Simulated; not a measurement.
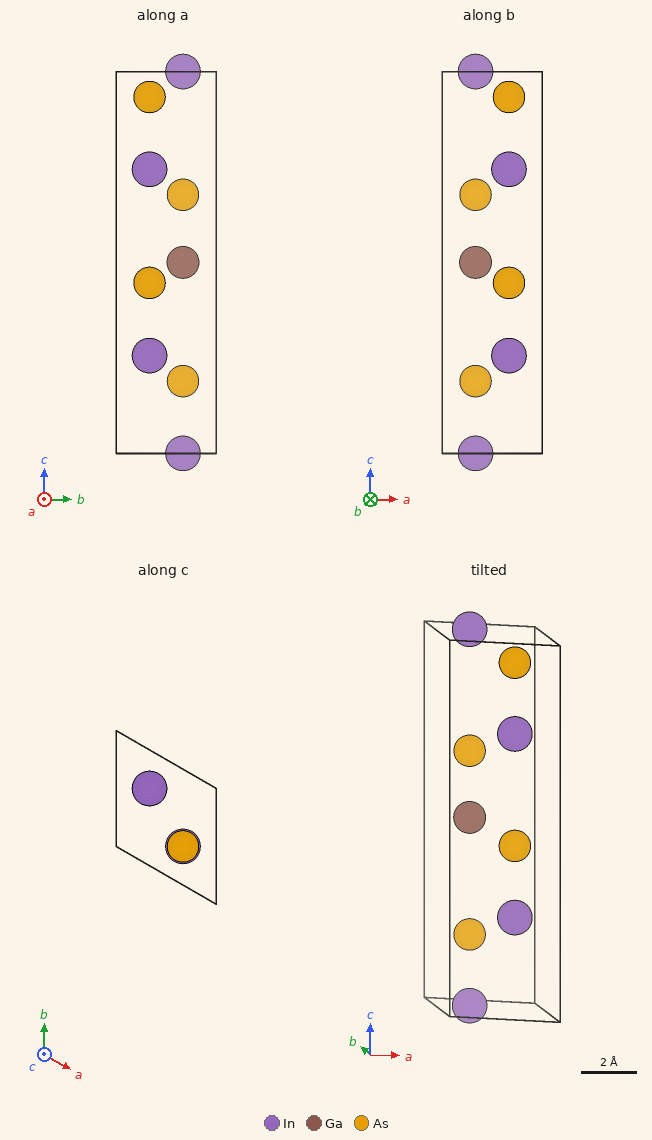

The figure gives a spheres-only picture of the atoms, viewed along the a axis, along the b axis, along the c axis and slightly off an axis. The lines enclose the conventional unit cell; boundary atoms appear with their images.

Lattice parameters: a = 4.2880 Å, b = 4.2880 Å, c = 14.1359 Å, α = 90.000°, β = 90.000°, γ = 120.000°.

Q: Give the structure in the form of a CIF in P1 with every atom of the cell, with free fractional coordinates to two decimals.

A:
```cif
data_structure
_symmetry_space_group_name_H-M 'P 1'
_symmetry_Int_Tables_number 1
_cell_length_a 4.2880
_cell_length_b 4.2880
_cell_length_c 14.1359
_cell_angle_alpha 90.000
_cell_angle_beta 90.000
_cell_angle_gamma 120.000
_cell_volume 225.09
loop_
_atom_site_label
_atom_site_type_symbol
_atom_site_fract_x
_atom_site_fract_y
_atom_site_fract_z
_atom_site_occupancy
In1 In 0.3333 0.6667 0.00 1
In2 In 0.6667 0.3333 0.26 1
In3 In 0.6667 0.3333 0.74 1
Ga1 Ga 0.3333 0.6667 0.50 1
As1 As 0.3333 0.6667 0.19 1
As2 As 0.3333 0.6667 0.68 1
As3 As 0.6667 0.3333 0.45 1
As4 As 0.6667 0.3333 0.93 1
```

Starting structure: a structure type filled with these elements by a generator (whether the compound takes this form wasn't checked). Atoms and cell were optimised with DFT PBE, scalar-relativistic, plane waves, PAW.

Cost: the PBE cell relaxation behind this (8 atoms in its input) took 6.2 min on one thread of Intel Xeon Platinum 8375C (Ice Lake), with a peak memory of 1 GiB. Launch command: `dft run input.yaml --threads 1 --pin off --max-ram 2560MiB --backend cpu --events-out ev --progress --plain --runs-dir out`. The host was shared with other jobs. The program was a development build.
